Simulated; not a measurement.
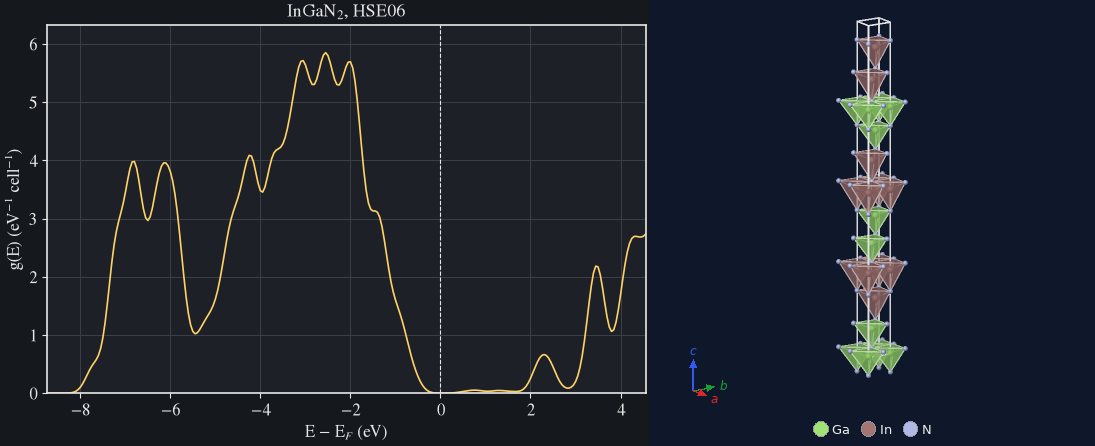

Density of states, beside the structure. Energies are counted from the Fermi level. The curve is built from the levels of the k mesh with Gaussians 0.4 eV wide, which also blur the band edges.

This input was run:

```
crystal:
  lattice:
    - [1.6765226463, 0.9679408011, 11.0552290958]
    - [-1.6765226463, 0.9679408011, 11.0552290958]
    - [0.0, -1.9358816022, 11.0552290958]
  atoms:
    - { symbol: Ga, position: [0.9972886803, -0.0027113197, -0.0027113197] }
    - { symbol: Ga, position: [0.2539005035, 0.2539005035, 0.2539005035] }
    - { symbol: In, position: [0.5036206126, 0.5036206126, 0.5036206126] }
    - { symbol: In, position: [0.7469056379, 0.7469056379, 0.7469056379] }
    - { symbol: "N", position: [0.3124772593, 0.3124772593, 0.3124772593] }
    - { symbol: "N", position: [0.5691684896, 0.5691684896, 0.5691684896] }
    - { symbol: "N", position: [0.8114889018, 0.8114889018, 0.8114889018] }
    - { symbol: "N", position: [0.0551499151, 0.0551499151, 0.0551499151] }
kpoints:
  mp_grid: { grid: [6, 6, 6] }
  band_path:
    path:
      - [0.0, 0.0, 0.0]
      - [-0.5, -0.5, -0.5]
      - [-0.5, -0.1717772543, -0.8282227457]
      - [-0.1717772543, 0.1717772543, -0.5]
      - [0.0, 0.0, -0.5]
      - [0.0, 0.3358886272, -0.3358886272]
      - [-0.3358886272, 0.0, -0.6641113728]
      - [-0.5, 0.0, -0.5]
    npoints: 1
hamiltonian:
  xc: hse06
scf:
  occupations: { method: fermi_dirac, width: 0.02 }
  n_extra_bands: 6
output:
  forces: true
  stress: true
  eigenvalues: true
```

Run as:
```bash
dft run input.yaml --threads 4 --pin off --max-ram 6451MiB --backend cpu --events-out ev --progress --plain --runs-dir out
```

Metal or insulator, going by the density of states?

There is a gap; over the k points computed it is 1.15 eV (direct among those points).

How wide is the upper valence band?

The upper group of valence states starts about 7.2 eV under the valence-band top (which lies at −0.6 eV on this axis), with a gap beneath it; it holds about 24 electrons a cell.

The HSE06 single point behind this (8 atoms in its input) took 5.5 min on 4 threads of Arm Neoverse V2, with a peak memory of 5.5 GiB. The host was shared with other jobs. The program was a development build.
